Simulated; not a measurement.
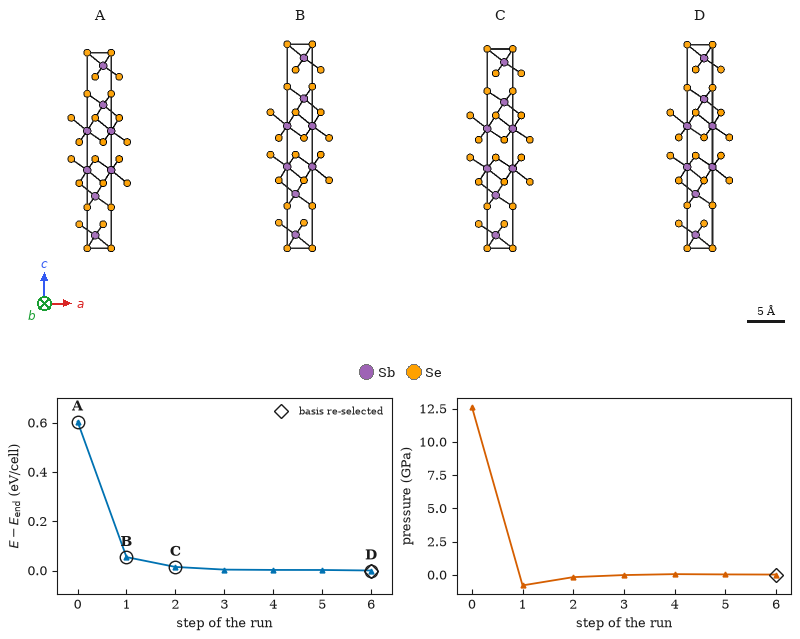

Frames of a relaxation of crystalline Sb2Se3 (built on the tetradymite type), marked on the history of the run. The picture is a ball-and-stick view of the conventional cell (3 times the calculation's cell), seen along the b axis. Lengths and directions refer to the drawn axes.

All numbers below come from an electronic-structure code, DFT, PBE-D3(BJ), plane waves, PAW. Set-up: plane-wave cutoff 420 eV; k-point mesh 8 × 8 × 8; occupations fermi dirac; smearing width 0.02 eV; no spin polarisation; cell and atoms relaxed; force threshold 0.005 eV/Å.

### What happens along the run?

After 5 accepted moves (6 points after the start) the energy has fallen by 0.605 eV per cell of the calculation. The largest force component goes from 0.95 to 0.0043 eV/Å. The pressure goes from 12.64 to 0.02 GPa. The SCF was repeated once at an unchanged geometry on a basis and grid sized afresh for the cell, which shifted the energy by 2.1 meV per cell of the calculation at most. The largest moves relative to the cell, 0.035 Å, are those of Se atoms. Largest moves by element: Se 0.035 Å, Sb 0.007 Å. Cell: a = b 3.812 → 4.026 Å (+5.6 %), c 26.955 → 28.060 Å (+4.1 %). Volume +16.1 %. Near-neighbour distances that change, for instance: Sb–Se 2.841 → 2.979 Å, Sb–Se 2.679 → 2.800 Å. The space group stays R-3m (No. 166). Energy changes below include the shifts from bases selected anew. From step 0 to 1: Se atoms move most (0.07 Å), volume +14.7 %, energy −0.550 eV per cell of the calculation. From step 1 to 2: Se atoms move most (0.09 Å), volume +1.3 %, energy −39.9 meV per cell of the calculation. From step 2 to 6: volume −0.2 %, energy −14.5 meV per cell of the calculation.

Time and hardware: a run of the PBE-D3(BJ) relaxation behind this (5 atoms in its input) needed 47 s (wall time) on 2 threads of AMD EPYC 7R13 (Zen 3), with a peak memory of 0.82 GiB. The command was `dft run input.yaml --threads 2 --pin off --max-ram 20275MiB --backend cpu --events-out ev --progress --plain --runs-dir out`. The host was shared, and the program was a development build.
